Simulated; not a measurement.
## AlAs: Wannier-function calculation

- system: AlAs (P6₃/mmc, 4 atoms in the cell)
- method: maximally localised Wannier functions of PBE bands, plane waves, PAW, no spin polarisation

The structure was built on a prototype by a generator. The geometry comes from this level: r2SCAN. It belongs to a series of runs on one base structure; here: anion p.

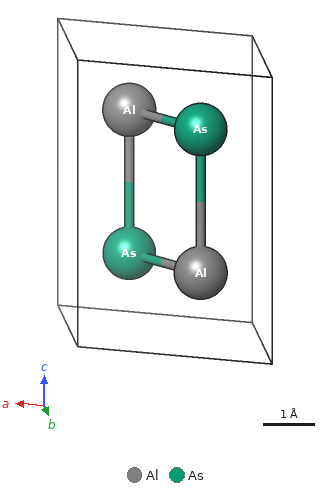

*The structure as given in the input (ball-and-stick view of the cell of the calculation, seen at an oblique angle).*

### Results in brief

| quantity | value |
| --- | --- |
| outcome | converged |
| space group (tolerance 0.01 Å) | P6₃/mmc (194) |
| electrons treated | 36 |
| free energy | −10788.0951 eV |
| total spread of the Wannier functions | 20.228 Å² |
| Fermi energy | 7.540 eV |
| band gap | none (metallic) |
| hardware | 4 threads of Arm Neoverse V2, 24 GiB of memory available, shared host |
| wall time | 3.8 s (CPU time 14 s) |
| peak memory | 0.41 GiB |

### Input
```yaml
crystal:
  lattice:
    - [4.2047007435, 0.0, 0.0]
    - [-2.1023503718, 3.6413776592, 0.0]
    - [0.0, 0.0, 5.7435799658]
  atoms:
    - { symbol: Al, position: [0.3333333333, 0.6666666667, 0.25] }
    - { symbol: Al, position: [0.6666666667, 0.3333333333, 0.75] }
    - { symbol: As, position: [0.6666666667, 0.3333333333, 0.25] }
    - { symbol: As, position: [0.3333333333, 0.6666666667, 0.75] }
kpoints:
  mp_grid: { grid: [6, 6, 4] }
  band_path:
    path:
      - [[0.0, 0.0, 0.0], [0.5, -8.50191131322e-18, 0.0], [0.3333333333333, 0.3333333333333, 0.0], [0.0, 0.0, 0.0], [0.0, 0.0, 0.5], [0.5, -8.50191131322e-18, 0.5], [0.3333333333333, 0.3333333333333, 0.5], [0.0, 0.0, 0.5]]
      - [[0.5, -8.50191131322e-18, 0.5], [0.5, -8.50191131322e-18, 0.0]]
      - [[0.3333333333333, 0.3333333333333, 0.5], [0.3333333333333, 0.3333333333333, 0.0]]
    npoints: 10
hamiltonian:
  xc: pbe
scf:
  occupations: { method: fermi_dirac, width: 0.02 }
  n_extra_bands: 6
output:
  forces: false
  stress: false
  eigenvalues: true
  wannier:
    kmesh: [6, 6, 4]
    projections: [{ species: As, l: p, shell: 4 }]
    minimise: true
    write_hr: true
    conv_tol: 1.0e-08
    max_iter: 3000
  write_density: true
  write_potential: true
  elf: true
  volumetric_format: npy
```

### File wannier.win
```
! dft wannier90 interface
! projections by site (counted from 0) and shell: 2 4P, 3 4P
! states of the run's bands (counted from 1): combinations of 13-19
! their least projectability: 0.6456
num_bands = 6
num_wann  = 6
num_iter  = 2000
conv_tol = 1e-8
conv_window = 5
guiding_centres = true
write_hr = true

begin unit_cell_cart
Ang
        4.204700743510209    2.886756117242552e-11                      0.0
      -2.1023503717801044       3.6413776591767246                      0.0
                      0.0                      0.0             5.7435799658
end unit_cell_cart

begin atoms_frac
Al        0.3333333333333333       0.6666666666666666                     0.25
Al        0.6666666666666666       0.3333333333333333                     0.75
As        0.6666666666666666       0.3333333333333333                     0.25
As        0.3333333333333333       0.6666666666666666                     0.75
end atoms_frac

mp_grid = 6 6 4
```

Launch command:
```bash
dft run input.yaml --threads 4 --pin off --max-ram 3686MiB --backend cpu --events-out ev --progress --plain --runs-dir out
```

### What the program printed
```
scf.n_extra_bands = 6 over 18 filled bands (N_el = 36.0): the run solves 24 bands
Engine: dft, aarch64-unknown-linux-gnu
Pseudopotentials: kind: paw
Pseudopotential: Al, paw, valence charge 3, recommended cutoff 420 eV (normal), Al.paw
Pseudopotential: As, paw, valence charge 15, recommended cutoff 420 eV (normal), As.paw
Functional definition: PBE
  parameter kappa = 0.804
  parameter beta = 0.06672455060314922
  exchange = pbe_x(kappa = kappa, mu = beta*pi^2/3)
  correlation = pbe_c(beta = beta)
Crystal: 4 atoms, lattice volume = 87.939 Å³
Basis set: ecut = 420 eV, 1681 PW (Γ)
Bands: 24, of which v1, the nominal top of the filled ones, is band 18 counted from 1 (17 counted from 0)
Symmetry: 24 space group operations
Space group: P63/mmc (ITA 194), of the structure as read, at distance tolerance 4.4e-5 Å
k-points: 21 of 144
Non-local potential: Al, projectors of the file, l = 0: 2, l = 1: 2, l = 2: 1
Non-local potential: As, projectors of the file, l = 0: 2, l = 1: 2, l = 2: 3, l = 3: 1
PAW form: soft (Blöchl's): semilocal exchange-correlation on the pseudo side does not see the compensation charge
PAW one-centre angular grid: Al, 110 points (default); XC on 64 Gauss nodes
PAW one-centre angular grid: As, 590 points (default); XC on 64 Gauss nodes
Initial density: superposition of atomic densities (neutral atoms: chi_scale 0, normalization atom), corrected by the library's trained network
Initial wavefunctions: pseudopotential atomic-orbital guess
Functional: x = pbe(κ = 0.804, μ = 0.2195149727645171), c = pbe(β = 0.06672455060314922)
SCF iter   1: F=—  HF=-10788.094545 eV  |F-HF|=—  |Δ(HF+E_count)|=         —  Δρ=1.27e-3  dr2=9.51e-4  ethr=1.77e-3  ⟨swp⟩=6.6  Hψ=2460  notcnv=0  defer=1
preconditioner: auto → Resta (q_TF=auto, 2.351 Å⁻¹)  ε∞=4.1  [insulator: Δε(μ)=0.260 eV  Ē_g=8.988 eV  σ=0.020 eV  W_gap=0.83  n_scr=22 (ndim 8)  ℏωp=15.8 eV  f_vac=0.026  D(μ)=0.58/eV (n_scr^D=0)  ε∞_Penn≈4.1]
SCF iter   2: F=—  HF=-10788.094719 eV  |F-HF|=—  |Δ(HF+E_count)|=   1.74e-4  Δρ=7.33e-4  dr2=3.47e-4  ethr=2.64e-6  ⟨swp⟩=2.2  Hψ=912  notcnv=0  defer=14
SCF iter   3: F=—  HF=-10788.095179 eV  |F-HF|=—  |Δ(HF+E_count)|=   4.60e-4  Δρ=1.65e-4  dr2=2.39e-5  ethr=9.63e-7  ⟨swp⟩=2.0  Hψ=919  notcnv=0  defer=14
SCF iter   4: F=—  HF=-10788.095143 eV  |F-HF|=—  |Δ(HF+E_count)|=   3.65e-5  Δρ=7.04e-5  dr2=4.12e-6  ethr=6.64e-8  ⟨swp⟩=2.0  Hψ=852  notcnv=0  defer=14
SCF iter   5: F=—  HF=-10788.095147 eV  |F-HF|=—  |Δ(HF+E_count)|=   4.86e-6  Δρ=2.36e-5  dr2=5.56e-7  ethr=1.14e-8  ⟨swp⟩=2.0  Hψ=854  notcnv=0  defer=14
SCF iter   6: F=-10788.095149 eV  HF=-10788.095149 eV  |F-HF|=3.52e-8  |Δ(HF+E_count)|=   1.66e-6  Δρ=6.35e-6  dr2=3.42e-8  ethr=2.78e-10  ⟨swp⟩=6.6  Hψ=1621  notcnv=0
SCF 1 converged in 6 iterations: F = -10788.095149 eV  dr2 = 3.42e-8
  greatest PAW one-centre occupation: 0.999 electrons in one spin orbital (limit 2), on the As atom at site 3 (counted from 0), in its partial waves of l = 2
NSCF: frozen V_eff on 93 k-points
NSCF: frozen V_eff on 25 k-points
the Wannier pass solved 25 of the 144 points of its mesh, and has the states at the others by symmetry: states obtained by the crystal's operations at points that were solved too leave a residual of 2.65e-13 eV (read by the count's bands and the next), within 5.56e-6 eV
NSCF: frozen V_eff on 25 k-points
the Wannier pass solved 25 of the 144 points of its mesh, and has the states at the others by symmetry: states obtained by the crystal's operations at points that were solved too leave a residual of 1.74e-13 eV (read by the count's bands and the next), within 5.56e-6 eV
SCF converged after 6 iterations
Free energy (F): -10788.095149 eV
Harris-Foulkes:  -10788.095149 eV  (|F-HF|=3.52e-8)
Internal energy: -10788.094379 eV  (E = F + TS)
E sigma→0 (E₀):  -10788.094764 eV
Entropy (-TS):   -0.000770 eV (-0.193 meV/atom)
Fermi energy:    7.540273 eV
--- Per-component energies (eV) ---
  E_band       = -518.193239
  E_kinetic    = 253.442792
  E_local      = -4181.267445  (includes V_loc(G=0)·N_el)
  E_nonlocal   = -1320.902665
  E_hartree    = 2245.574454
  E_xc         = -238.183925
  E_vxc        = -216.900040  (∫ρ·V_xc dr)
  E_paw        = -4605.272930  (= ΣΔE_a)
  E_vpaw       = 456.279425  (= ΣTr[D̂ρ^β])
  E_aug_tail   = 0.000011  (compensation charges beyond the density's cutoff)
  E_ewald      = -2941.484671
  E_smearing   = -0.000770  (= −TS)
  E_closure    = -0.000000  (closes the sum)
  Σ components = -10788.095149   (vs F -10788.095149, Δ=0.00e0)
--- Band table (eV; the first three rows and the last of 21) ---
  k-point 0: bands = ["-27.6244", "-27.6244", "-27.6244", "-27.6244", "-27.6024", "-27.6016", "-27.5973", "-27.5973", "-27.5946", "-27.5946", "-5.2906", "-3.1514", "2.0605", "4.8328", "4.8328", "6.3215", "6.3949", "6.3949", "8.3789", "8.8432", "10.1204", "10.1204", "12.1066", "12.1066"]
  k-point 1: bands = ["-27.6245", "-27.6245", "-27.6244", "-27.6244", "-27.6023", "-27.6017", "-27.5969", "-27.5969", "-27.5950", "-27.5950", "-5.0707", "-3.6219", "2.8608", "5.0182", "5.0182", "6.1131", "6.1131", "6.5224", "6.7708", "10.1474", "10.1859", "10.1859", "11.5329", "11.5329"]
  k-point 2: bands = ["-27.6245", "-27.6245", "-27.6245", "-27.6245", "-27.6020", "-27.6020", "-27.5959", "-27.5959", "-27.5959", "-27.5959", "-4.4523", "-4.4523", "4.5794", "4.5794", "5.5177", "5.5177", "5.5177", "5.5177", "8.1796", "8.1796", "10.6638", "10.6638", "10.6638", "10.6638"]
  k-point 20: bands = ["-27.6242", "-27.6242", "-27.6240", "-27.6240", "-27.6016", "-27.6016", "-27.5961", "-27.5961", "-27.5959", "-27.5959", "-3.3372", "-3.3372", "0.9532", "0.9532", "3.2079", "3.2079", "7.1385", "7.1385", "9.7848", "9.7848", "12.5290", "12.5290", "12.7900", "12.7900"]
Wannier search: line search 1 of at most 3000: gauge-dependent spread (as the search counts it) 0.8657010 Å², largest recent change 8.5e-2 Å² and fall left 7.6e-5 Å² against conv_tol 1.0e-8 Å², 0 stops escaped
```

### File rho_z.tsv
```
# z_ang	rho[e/angstrom^3]
# format = dft-planar-average/11
# lattice	4.204700744	0.000000000	0.000000000
# lattice	-2.102350372	3.641377659	0.000000000
# lattice	0.000000000	0.000000000	5.743579966
# sites	4
# site	13	-0.000000000	2.427585106	1.435894991
# site	13	2.102350372	1.213792553	4.307684974
# site	33	2.102350372	1.213792553	1.435894991
# site	33	-0.000000000	2.427585106	4.307684974
0.000000	9.712731e-2
0.143589	1.013463e-1
0.287179	1.143095e-1
0.430768	1.365097e-1
0.574358	1.689584e-1
0.717947	2.195460e-1
0.861537	3.144807e-1
1.005126	4.983023e-1
1.148716	7.876094e-1
1.292305	1.091160e0
1.435895	1.225885e0
1.579484	1.091160e0
1.723074	7.876094e-1
1.866663	4.983023e-1
2.010253	3.144807e-1
2.153842	2.195460e-1
2.297432	1.689584e-1
2.441021	1.365097e-1
2.584611	1.143095e-1
2.728200	1.013463e-1
2.871790	9.712731e-2
3.015379	1.013463e-1
3.158969	1.143095e-1
3.302558	1.365097e-1
3.446148	1.689584e-1
3.589737	2.195460e-1
3.733327	3.144807e-1
3.876916	4.983023e-1
4.020506	7.876094e-1
4.164095	1.091160e0
4.307685	1.225885e0
4.451274	1.091160e0
4.594864	7.876094e-1
4.738453	4.983023e-1
4.882043	3.144807e-1
5.025632	2.195460e-1
5.169222	1.689584e-1
5.312811	1.365097e-1
5.456401	1.143095e-1
5.599990	1.013463e-1
```

### File v_z.tsv
```
# z_ang	v_es[eV]	v_tot[eV]
# format = dft-planar-average/11
# xc	pbe
# density_cutoff_ev	1680
# datasets	Al=:simpson_from_first_knot:soft	As=:simpson_from_first_knot:soft
# lattice	4.204700744	0.000000000	0.000000000
# lattice	-2.102350372	3.641377659	0.000000000
# lattice	0.000000000	0.000000000	5.743579966
# sites	4
# site	13	-0.000000000	2.427585106	1.435894991
# site	13	2.102350372	1.213792553	4.307684974
# site	33	2.102350372	1.213792553	1.435894991
# site	33	-0.000000000	2.427585106	4.307684974
0.000000	9.745268e0	2.597601e0
0.143589	9.561214e0	2.329581e0
0.287179	9.002475e0	1.526720e0
0.430768	7.954938e0	6.105950e-2
0.574358	6.281217e0	-2.120169e0
0.717947	4.349594e0	-4.597248e0
0.861537	2.862948e0	-6.753772e0
1.005126	2.180966e0	-8.187102e0
1.148716	2.135391e0	-8.860857e0
1.292305	2.321919e0	-9.051799e0
1.435895	2.421548e0	-9.078849e0
1.579484	2.321919e0	-9.051799e0
1.723074	2.135391e0	-8.860857e0
1.866663	2.180966e0	-8.187102e0
2.010253	2.862948e0	-6.753772e0
2.153842	4.349594e0	-4.597248e0
2.297432	6.281217e0	-2.120169e0
2.441021	7.954938e0	6.105950e-2
2.584611	9.002475e0	1.526720e0
2.728200	9.561214e0	2.329581e0
2.871790	9.745268e0	2.597601e0
3.015379	9.561214e0	2.329581e0
3.158969	9.002475e0	1.526720e0
3.302558	7.954938e0	6.105950e-2
3.446148	6.281217e0	-2.120169e0
3.589737	4.349594e0	-4.597248e0
3.733327	2.862948e0	-6.753772e0
3.876916	2.180966e0	-8.187102e0
4.020506	2.135391e0	-8.860857e0
4.164095	2.321919e0	-9.051799e0
4.307685	2.421548e0	-9.078849e0
4.451274	2.321919e0	-9.051799e0
4.594864	2.135391e0	-8.860857e0
4.738453	2.180966e0	-8.187102e0
4.882043	2.862948e0	-6.753772e0
5.025632	4.349594e0	-4.597248e0
5.169222	6.281217e0	-2.120169e0
5.312811	7.954938e0	6.105950e-2
5.456401	9.002475e0	1.526720e0
5.599990	9.561214e0	2.329581e0
```

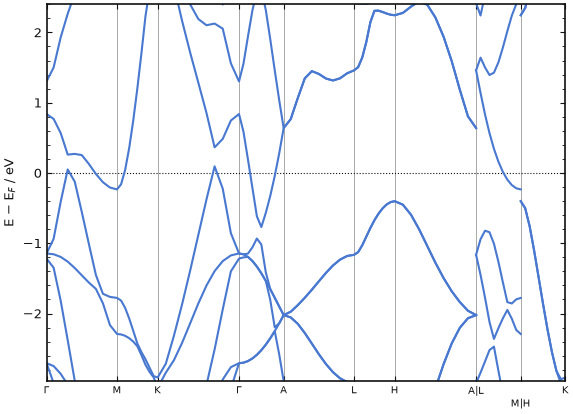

*Band structure along Γ–M–K–Γ–A–L–H–A|L–M|H–K, with energies from the Fermi level.*

Bands cross the Fermi level: a metal at this level of theory.

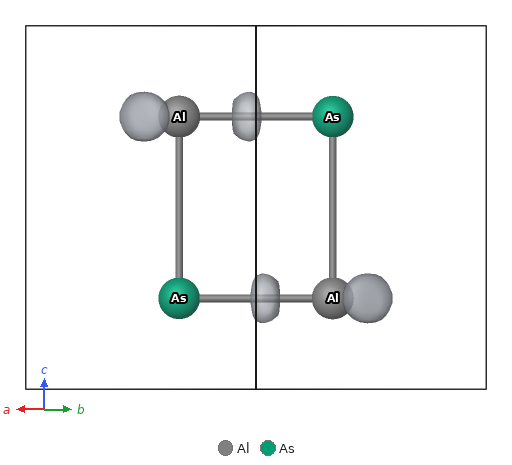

*Isosurface of the ELF at 0.85 (grey), seen along [110]. Only the valence region is drawn (cores and ρ < 0.01 e/Å³ removed). Sticks mark near contacts. The outline is the cell set on symmetry axes.*

The ELF exceeds this value in six regions between bonded Al–As atoms (shared pairs), counted in one cell of 4 atoms. Profiles from the grid: Al–As (2.43 Å): the ELF peaks at about 0.90 between the atoms, which marks a covalent bond. Core electrons are frozen (PAW), so the fields are smoothed inside the atomic spheres.

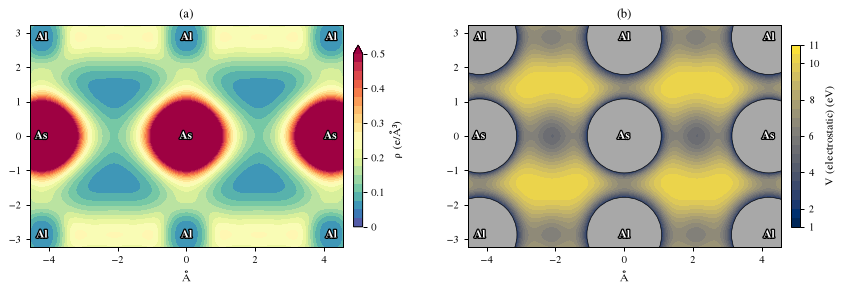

*(a) valence electron density; (b) electrostatic potential energy of an electron on the (100) plane of the conventional cell. Grey discs, where drawn, cover atomic cores.*

The plane passes through Al and As nuclei. Away from the nuclei the density in this plane falls to 0.06 e/Å³ at its lowest. Outside the cores the potential energy rises away from the atoms and is highest about 1.9 Å from the nearest atoms; outside the discs it spans about 9 eV, and its zero is arbitrary.

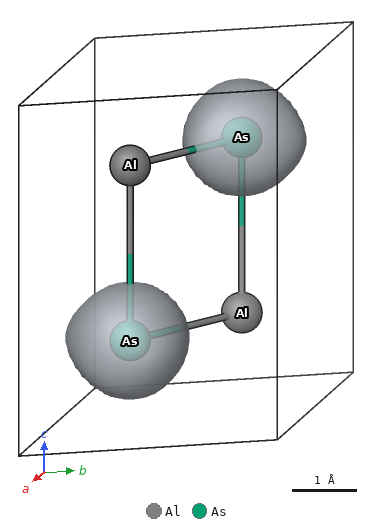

*Isosurface of the valence pseudo-density at 0.6 e/Å³ (grey), seen slightly off an axis. Sticks mark near contacts. The outline is the cell set on symmetry axes.*

At this value the density breaks into separate islands; it holds about 65 % of the electrons treated as valence. It is pinched off along the Al–As (2.43 Å) contacts. On the grid the lowest density along these lines, outside the cores, is 0.36 e/Å³ (Al–As, 2.43 Å).
